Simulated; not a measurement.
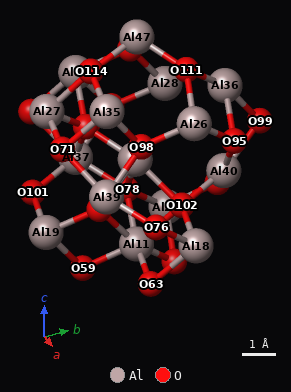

A defect cell of composition Al$_{48}$O$_{71}$, before the relaxation. The picture is a ball-and-stick view of the atoms within 4.2 Å of the atom that moves most (axes of the cell of the calculation), seen slightly off an axis.

Method: DFT, PBEsol, PAW, plane waves.

(plane-wave cutoff 420 eV; k-point mesh 1 × 1 × 1; mesh shifted by (0.25, 0.25, 0.25); collinear spin; atoms relaxed in a fixed cell; force threshold 0.03 eV/Å; at most 80 steps)

```xyz
119
Lattice="9.5479 0.0000 0.0000 -4.7739 8.2687 0.0000 0.0000 0.0000 13.0136" Properties=species:S:1:pos:R:3 pbc="T T T"
Al    2.3783    1.4062    2.4055
Al   -0.0118    5.4986    2.4225
Al    7.1705    1.3941    2.4095
Al    4.8158    5.5035    2.3967
Al    0.0235    2.7649    0.2607
Al   -2.4158    6.8706    0.2285
Al    4.7756    2.8264    0.2434
Al    2.4033    6.8561    0.2440
Al    0.0119    2.7695    4.0918
Al   -2.3791    6.8832    4.0742
Al    4.7645    2.7834    4.0905
Al    2.4007    6.8799    4.1064
Al   -0.0005    2.7609    6.7241
Al   -2.3816    6.9036    6.7456
Al    4.7809    2.7405    6.7540
Al    2.3964    6.9254    6.7573
Al   -4.7437    8.2658    4.5869
Al   -2.3654    4.1528    4.5880
Al   -0.0057    8.2561    4.5923
Al    2.3972    4.1599    4.5773
Al    9.5440    0.0050    1.9443
Al    7.1385    4.1517    1.9627
Al    4.7772    0.0188    1.9385
Al    2.3884    4.1412    1.9516
Al    0.0058    0.0256    8.4248
Al   -2.3534    4.0959    8.4275
Al    4.8030    0.0067    8.3989
Al    2.3867    4.1298    8.4453
Al    4.7790    8.2299   11.1049
Al    7.1588    4.1125   11.0443
Al    0.0008    8.2345   11.0736
Al    2.3795    4.1215   11.0828
Al    2.3924    1.3672    8.9282
Al    0.0044    5.5014    8.9306
Al    7.1401    1.4087    8.9270
Al    4.7861    5.5167    8.9296
Al    2.3952    1.3614    6.2636
Al   -0.0250    5.4956    6.2682
Al    7.1843    1.3875    6.2614
Al    4.7522    5.4861    6.2515
Al    2.3856    1.4054   12.7767
Al   -0.0134    5.5415   12.7522
Al    7.1495    1.3602   12.7857
Al    4.7455    5.5321   12.7661
Al   -0.0189    2.7698   10.5805
Al   -2.4003    6.8764   10.5900
Al    4.7973    2.7891   10.5962
Al    2.3472    6.9163   10.6160
O    -3.3207    8.2458    3.2552
O    -0.9304    4.1446    3.2575
O     6.2483    0.0187    3.2756
O     3.8786    4.1271    3.2422
O     3.1351    0.1169    1.0885
O     0.7325    4.2486    1.1042
O     7.8943    0.0907    1.0739
O     5.4743    4.2385    1.0705
O     8.7965    1.2789    3.2316
O    -3.1119    5.4090    3.2199
O     4.0515    1.2600    3.2231
O     1.6522    5.4092    3.2474
O     1.6538    2.8660    3.2342
O    -0.7221    7.0056    3.2676
O     6.4276    2.8964    3.2595
O     4.0496    6.9814    3.2675
O     0.9392    1.4076    1.1086
O    -1.4864    5.4861    1.0719
O     5.6838    1.3736    1.0936
O     3.3191    5.4971    1.0984
O     1.6610    0.1287    7.5731
O    -0.6948    4.2575    7.5806
O     6.4004    0.1714    7.6114
O     0.7147    1.5108    5.4073
O    -1.6496    5.6359    5.4256
O     5.5098    1.4853    5.4357
O     3.1014    5.6098    5.4496
O    -1.4583    2.7402    5.4711
O    -3.8429    6.8980    5.4054
O     3.3116    2.7610    5.4281
O     0.9152    6.9106    5.4664
O    -0.7204    1.4914   11.9334
O    -3.1194    5.6118   11.9516
O     4.0387    1.4723   11.9182
O     1.6600    5.6180   11.9476
O    -1.6627    2.8948    9.7263
O    -4.0251    6.9961    9.7903
O     3.1288    2.9010    9.7856
O     0.7478    7.0141    9.7279
O     3.0845    2.6476    1.0953
O     0.7211    6.7847    1.0959
O     7.9032    2.6466    1.0471
O     5.5453    6.7629    1.0884
O     3.8323    1.3929    7.5987
O     1.4692    5.5023    7.6034
O     8.6582    1.3408    7.5948
O     6.2615    5.5124    7.5727
O     1.6659    2.6172    7.6251
O    -0.7210    6.7757    7.5921
O     6.4227    2.6094    7.5754
O     4.0501    6.7344    7.5748
O     0.7216    4.0161    5.4130
O    -1.6675    8.1646    5.4226
O     5.5084    4.0392    5.4316
O     3.1397    8.1507    5.4019
O     1.4764    2.7296   11.9227
O    -0.9379    6.9142   11.9511
O     6.1939    2.7715   11.9036
O     3.8697    6.8928   11.9399
O    -1.4553    8.2428    9.7497
O     0.8937    4.1555    9.7429
O     3.3101    8.2646    9.7582
O     5.7264    4.1386    9.7397
O     0.7181    1.2595    9.7445
O    -1.6689    5.3650    9.7978
O     5.4765    1.2348    9.7682
O     3.1318    5.4131    9.7423
O    -0.7303    4.0023   11.9436
O    -3.1185    8.1939   11.8690
O     4.0210    4.0381   11.9176
O     1.6878    8.1951   11.9623
```

Q: What does the optimiser find from here?

A: Al15 moves most: 0.12 Å along [0 3 1]. Largest moves by element: Al 0.12 Å, O 0.07 Å. The cell doesn't change. Near-neighbour distances that change, for instance: Al15–O74 1.961 → 2.064 Å, Al27–O71 1.789 → 1.860 Å, Al11–O74 2.013 → 1.952 Å, Al39–O76 1.809 → 1.864 Å. Bond angles that change, for instance: Al15–O92–Al33 134.0° → 129.0°, O78–Al15–O98 164.1° → 159.4°, O74–Al15–O92 91.8° → 87.5°. After 4 geometry steps the energy has fallen by 1.371 eV per cell of the calculation. The largest force component goes from 1.7 to 0.009 eV/Å. The program noted that the starting moments weren't kept.

After the run, drawn alike:

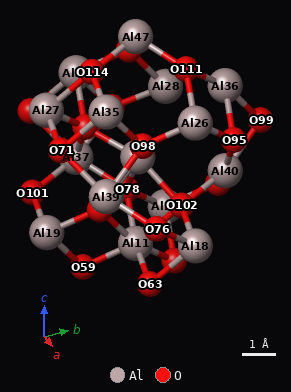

Timing: the PBEsol relaxation behind this (119 atoms in its input) took 12 s on one NVIDIA GB300 GPU, with 8 threads of Arm Neoverse V2. Command: `dft run in.yaml --threads 8 --pin off --max-ram 118750MiB --runs-dir r --events-out ev --progress --plain --backend cuda --devices 0,`. The host was shared, and the program was a development build.
